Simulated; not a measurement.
System: Zn₂TeS (ordered alloy on wurtzite lattice), space group P3m1 (No. 156), 4 atoms in the cell, relaxed with r2SCAN; a = 4.070 Å, c = 6.685 Å (hexagonal axes). Starting point: HSE06, built-in PAW set, no spin polarisation, no spin-orbit coupling, 6×6×2 k mesh, 420 eV cutoff, fixed occupations. Many-body step: G0W0 with empty bands 360, screening cutoff 140 eV and frequency treatment contour deformation.

In HSE06 the smallest gap over these k points is 1.23 eV, with direct gaps of 1.23 eV at Γ, 2.47 eV at A and 4.10 eV at M.

What does G0W0 give?

Over the k points that were corrected, the smallest gap goes from 1.23 eV in HSE06 (direct at Γ) to 1.69 eV in G0W0 (direct at Γ), a change of +0.46 eV (+38 %). Counted from the valence top, the lowest empty level moves by +0.46 eV at Γ, +0.49 eV at A and +0.45 eV at M; over the 10 points that were corrected the shifts run from +0.34 to +0.52 eV: a spread of 0.18 eV on a mean of 0.46 eV, so one scissor shift doesn't describe this level. Only two empty levels a point were corrected, so a higher one could drop under them. Down to 2.9 eV under the top, the filled levels keep their depth under the top to within 0.05 eV.

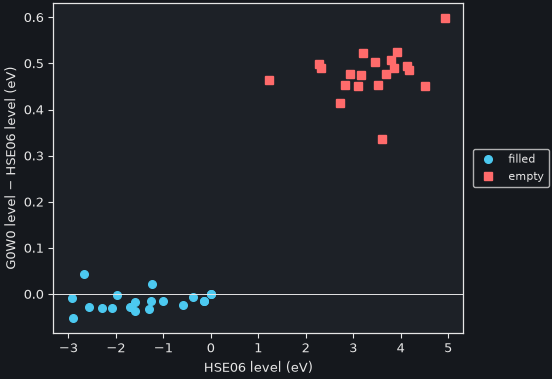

Change of each level from HSE06 to G0W0 against its HSE06 energy, both sets counted from their own valence top.

```
k point  HSE06 direct gap (eV)  G0W0 direct gap (eV)
      Γ                   1.23                  1.69
      A                   2.47                  2.97
      M                   4.10                  4.57
```

The k mesh is coarse (spacing up to 0.47 Å⁻¹), so the values aren't converged, least of all with exact exchange. The filled d shell of Zn makes GW gaps converge slowly, so they lie under their value at the basis limit. Spin-orbit coupling is left out, which matters for Te. The PAW data sets were made with another functional. The cell was built by a generator and needn't be a form met in nature. Bands, cutoffs and mesh are finite, so these values aren't at the basis limit.

The run behind this (4 atoms in its input) took 14 min (wall time) on 2 threads of Arm Neoverse V1, with a peak memory of 1.9 GiB. The command was `dft run input.yaml --threads 2 --pin off --max-ram 3686MiB --backend cpu --events-out ev --progress --plain --runs-dir out`. The host was shared with other jobs. The program was a development build.
